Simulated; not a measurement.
System: Sb (space group Pm-3m).

Method: plane-wave DFT, scalar-relativistic PAW made under PBE with cores redone for the functional, no dispersion; the given relaxed cell is scaled uniformly, energy at zero smearing counts from the unscaled cell, pressure at the given Fermi-Dirac smearing is positive in compression. All runs: no spin polarisation.

```
       setting   value
smearing width  0.1 eV
```

Settings that differ: r2SCAN: wave cutoff 500 eV, k mesh 12×12×12; PBE: wave cutoff 420 eV, k mesh 11×11×11; V(given) differs: r2SCAN 29.30 Å³/atom, PBE 29.96 Å³/atom.

What does the calculation give for the energy change per atom against V/V(given), with one curve for each functional? The cases: r2SCAN; PBE.

The fitted equilibrium volumes, smallest first, are r2SCAN 29.40, PBE 30.26 Å³/atom. The fitted bulk moduli, smallest first, are PBE 52.7, r2SCAN 58.1 GPa.

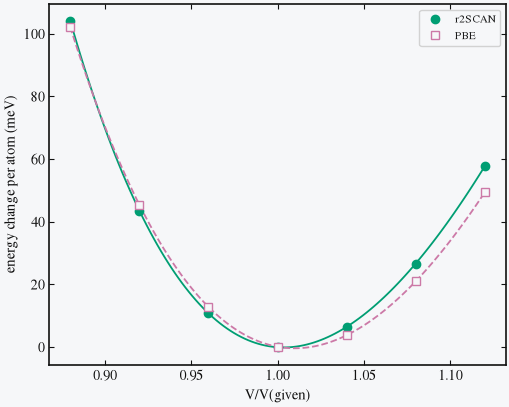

Timing: 14 timed runs behind this took 1.4 to 7.6 s of wall time each (median 3.5 s), on one thread of Intel Xeon Platinum 8259CL (Skylake/Cascade Lake). The hosts were shared with other jobs. The program was a development build.
